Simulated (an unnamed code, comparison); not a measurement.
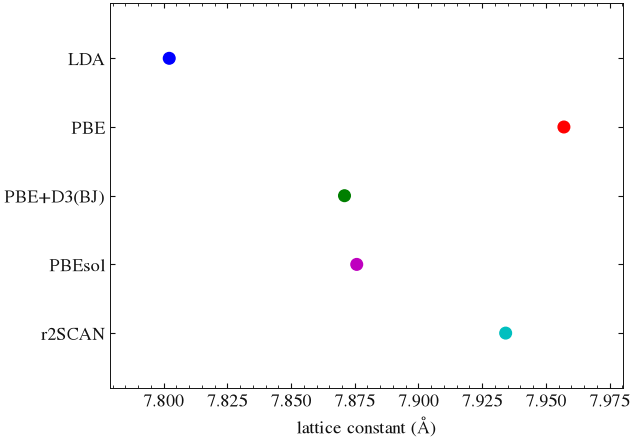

The plot gives the lattice constant c (Pnma, standard setting) of YRhAl (orthorhombic TiNiSi-type), space group Pnma (No. 62) by several levels of theory; the measured value is left out.

Method: density functional and related methods for the ideal system with static nuclei, beside a published experiment (unnamed code).

The measurement: powder XRD, Rietveld fit; arc-melted single-phase polycrystal.

Settings: LDA: 420 eV, k mesh 6×8×6, own relaxed cell; PBE: 420 eV, k mesh 6×8×6, own relaxed cell; PBE+D3(BJ): 420 eV, k mesh 6×8×6, own relaxed cell; PBEsol: 420 eV, k mesh 6×8×6, own relaxed cell; r2SCAN: 500 eV, k mesh 6×8×6, own relaxed cell.

> Where does the measured value lie?

The measured value is 7.9286 ± 0.0008 Å. Nearest: r2SCAN. From nearest to farthest: r2SCAN 7.934 (+0.1 %); PBE 7.957 (+0.4 %); PBEsol 7.876 (−0.7 %); PBE+D3(BJ) 7.871 (−0.7 %); LDA 7.802 (−1.6 %) (values in Å). The measurement lies within the span of the levels: LDA falls short and PBE overshoots, the usual pattern of over- and underbinding.

Note: about the measurement and the calculation: same axis in the same Pnma setting; measured presumably at room temperature, computed with static nuclei.

Time and hardware: 6 of the runs behind this (unnamed code; inputs of 12 atoms) took 5.4 s to 4.6 min of wall time each (median 2.4 min), on 4 threads of Intel Xeon Platinum 8259CL (Skylake/Cascade Lake). Among them: PBE single point, 5.4 s; r2SCAN cell relaxation, 4.6 min. Each time covers all that its run computed. The hosts were shared, and the unnamed code was a development build.
